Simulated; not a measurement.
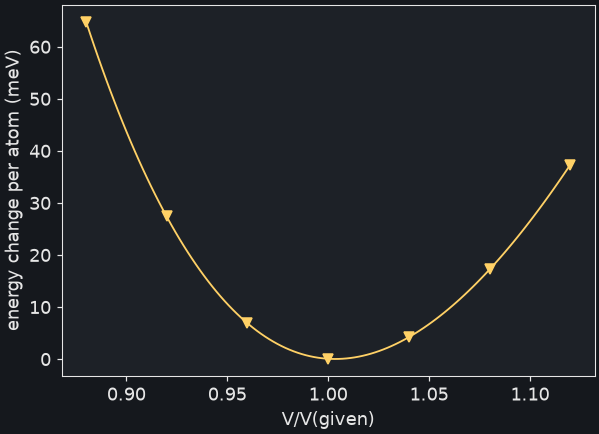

Plotted: energy change per atom against V/V(given) for Sn, space group Im-3m (No. 229).

Cell as given: a = 3.412 Å, b = 3.412 Å, c = 3.412 Å, α = 109.47°, β = 109.47°, γ = 109.47°; 1 atom.

How it was computed, with an electronic-structure code: plane-wave DFT, scalar-relativistic PAW made under PBE with cores redone for the functional, no dispersion; the given relaxed cell is scaled uniformly, energy at zero smearing counts from the unscaled cell, pressure at the given Fermi-Dirac smearing is positive in compression. Level: BLYP, no spin polarisation.

- wave cutoff: 420 eV
- smearing width: 0.1 eV
- k mesh: 13×13×13

V(given) is 30.57 Å³/atom.

This calculation gives: equilibrium volume 30.68 Å³/atom and bulk modulus 35.3 GPa.

Now the level changes from BLYP to RPBE, each curve being scaled from that level's own relaxed cell. Predict the effect.

The equilibrium volume falls from 30.68 to 28.59 Å³/atom (−6.8 %) and the bulk modulus rises from 35.3 to 42.3 GPa (+20 %).

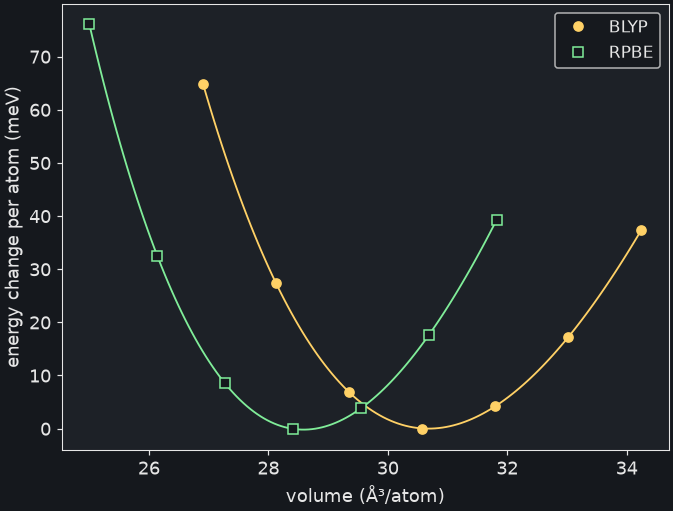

The two results together.

V0 and the bulk modulus come from third-order Birch–Murnaghan fits.

Wall times: BLYP equation of state (7 runs), 0.57 to 0.97 s each on 2 threads of Intel Xeon 6975P-C (Granite Rapids); RPBE equation of state (7 runs), 1.4 to 2.4 s each on 2 threads of Intel Xeon Platinum 8175M (Skylake/Cascade Lake). The times give a sense of scale, and aren't a controlled comparison. The hosts were shared, so the times are rough. The program was a development build.
